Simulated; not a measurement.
System: fluorite-type CaF2, space group Fm-3m (No. 225), 3 atoms in the primitive cell, relaxed with r2SCAN; unstrained, cubic a = 5.439 Å. The cell is strained along z with the other two lengths held; symmetry fixes the atoms. Points keep the names and reduced coordinates of the unstrained primitive cell. Computed with an electronic-structure code: PBE, built-in PAW set, no spin polarisation, no spin-orbit coupling, 8×8×8 k mesh, 420 eV cutoff, Fermi-Dirac smearing of 0.02 eV.

At 0 % the lowest conduction levels at the points plotted lie 7.38 eV (Γ), 8.16 eV (X [001]), 8.16 eV (X [100]/[010]) and 9.44 eV (L) above the valence top at X [100]/[010].

**How does each level move from 0 % to +3 %?**

Γ falls by 0.26 eV, X [001] falls by 0.16 eV, X [100]/[010] falls by 0.15 eV and L falls by 0.21 eV. Straight lines through the points have slopes of −84 at Γ, −55 at X [001], −51 at X [100]/[010] and −70 at L (meV for each 1 % of strain). The lowest is the one at Γ, over the whole range, so among these points the gap stays indirect.

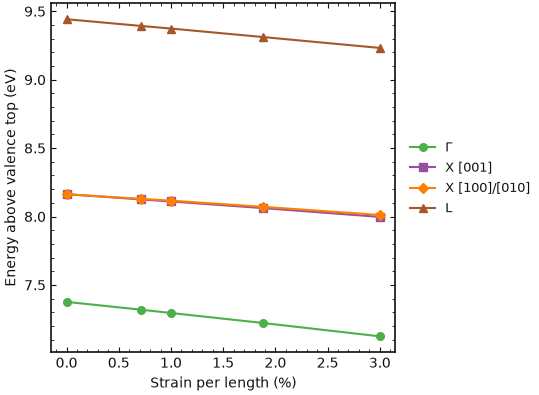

Lowest conduction level at each named k point, counted from the valence-band top at X [100]/[010]. The names follow the standardised cell of this lattice; in reduced coordinates of the cell that was run, L is (0.5, 0.5, 0.5).

```
 strain  Γ (eV)  X [001] (eV)  X [100]/[010] (eV)  L (eV)
    0 %    7.38          8.16                8.16    9.44
+0.71 %    7.32          8.13                8.13    9.39
   +1 %    7.29          8.11                8.12    9.37
+1.88 %    7.22          8.06                8.07    9.31
   +3 %    7.12          8.00                8.01    9.23
```

LDA, GGA and most meta-GGA functionals understate gaps. The cell was built by a generator and needn't be a form met in nature.

Timing: 5 timed runs behind this (PBE single point; inputs of 3 atoms) took 0.62 to 4.6 s of wall time each (median 0.79 s), on 2 to 4 threads of Arm Neoverse V2 (where recorded). Launch command of the longest: `dft run input.yaml --threads 2 --pin off --max-ram 2211MiB --backend cpu --events-out ev --progress --plain --runs-dir out`. Some hosts were shared, so the times are rough. The program was a development build.
